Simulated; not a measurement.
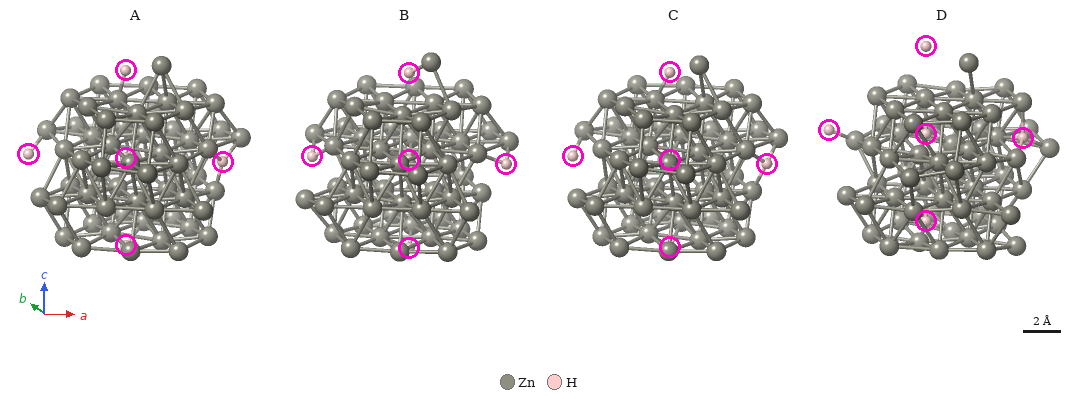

4 geometries from a converged minimum-energy path of Zn with an interstitial H (13 atoms in the cell), shuffled. Style: ball-and-stick. Shown: the atoms within 6.0 Å of the middle of the path, slightly off an axis. The moving atom is ringed, with any periodic copies. Bonds to atoms that aren't drawn are left out.

Theory: DFT LDA, scalar-relativistic, plane waves, PAW. Run with plane-wave cutoff 420 eV; k-point mesh 4 × 3 × 3; Gaussian smearing 0.05 eV; 7 movable images; climbing image; force threshold 0.05 eV/Å; iteration limit 80; starting path by image-dependent pair potential.

**Which of them lies highest in energy?**

B. In order along the path, whose images run from 0 to 8: B (image 3, +0.175 eV), C (image 5, +0.131 eV), A (image 6, +0.064 eV), D (image 8, 0.000 eV). The H atom travels furthest, 3.63 Å from end to end, along [−2 1 3], on a path that bends up to 0.85 Å away from the straight line. At the highest image its nearest neighbour (Zn) is 1.79 Å away, against 1.81 Å at the start, and the surrounding atoms stand up to 0.26 Å off the mean of their end positions.

Limits of the set-up: the k-point mesh may be coarse for a cell with partly filled bands; the periodic images lie only 4.9 Å apart, so the values are limited by the cell's size.

The run took 10 min on 4 threads of INTEL(R) XEON(R) PLATINUM 8581C CPU @ 2.30GHz (Emerald Rapids), with other jobs on the host, peak memory 2.4 GiB.
